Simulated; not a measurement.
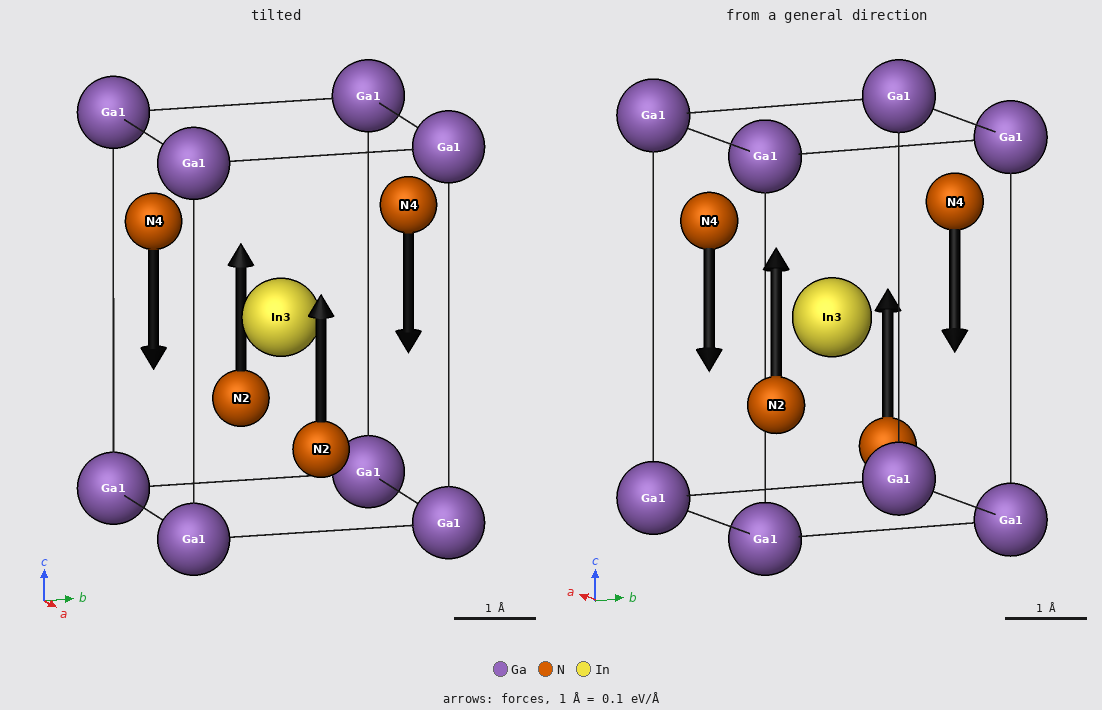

Drawn in the spheres-only manner and seen slightly off an axis and from a general direction. The wireframe shows the simulation cell. The arrows are the computed forces on the atoms.

System: InGaN$_{2}$. Computational set-up: DFT, HSE06, plane waves, PAW, a cutoff energy of 420 eV, k-grid 6×6×4, no spin polarisation.

> Are the atoms in equilibrium?

No. The atoms still feel forces of up to about 0.16 eV/Å, above a usual threshold of 0.01 to 0.03 eV/Å.

The structure was taken from a structure type filled with these elements by a generator (whether the compound takes this form wasn't checked). The cell was then strained or its atoms displaced on purpose. It was the input of a calculation with the program.

The HSE06 single point behind this (4 atoms in its input) took 2.2 min (wall time) on 4 threads (processor not recorded). The program was a development build.
